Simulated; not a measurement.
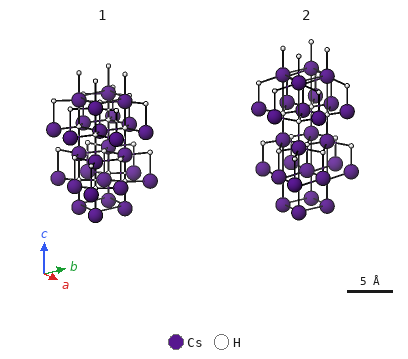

Two geometries of a crystal of CsH (built on the 4H polytype type), drawn at one scale. One is the start of a relaxation, the other its converged end. Style: ball-and-stick. Shown: the cell of the calculation, slightly off an axis.

These are results of DFT, r2SCAN+rVV10, plane waves, PAW, not measurements. Set-up: plane-wave cutoff 500 eV; k-point mesh 6 × 6 × 2; occupations fermi dirac; smearing width 0.03 eV; no spin polarisation; cell and atoms relaxed; force threshold 0.01 eV/Å; at most 120 steps.

Which geometry has the lower energy?

Answer. Structure 1 is the relaxed one. The largest moves relative to the cell, 0.43 Å, are those of Cs atoms. By element the largest moves are Cs 0.43 Å, H 0.41 Å. The drawn cell changes as follows: a = b 4.985 → 5.198 Å (+4.3 %), c 14.745 → 12.161 Å (−17.5 %); the volume changes by −10.3 %. Some distances before and after: Cs–H 4.368 → 3.004 Å, Cs–H 2.936 → 3.268 Å, Cs–H 3.004 → 3.076 Å, Cs–H 2.963 → 3.005 Å. New near contacts form: Cs–H (4.37 → 3.00 Å). Among the angles between lasting bonds that change: Cs–H–Cs 103.8° → 86.9°, H–Cs–H 103.8° → 86.9°, H–Cs–H 104.2° → 88.1°. The space group stays P6_3mc (No. 186). After 7 accepted moves (9 points after the start) the energy has fallen by 32.0 meV per atom. Largest force component: 0.031 eV/Å at the start, 0.0024 eV/Å at the end. The pressure goes from 0.17 to −0.01 GPa. The line search rejected the trial step at point 7 of the run, counted from 0. The SCF was repeated once at an unchanged geometry on a basis and grid sized afresh for the cell, which shifted the energy by less than 0.05 meV per atom at most. Cost: 3.6 min on 4 threads of Intel(R) Xeon(R) Processor @ 2.50GHz (Skylake/Cascade Lake), with other jobs on the host, peak memory 1.6 GiB.
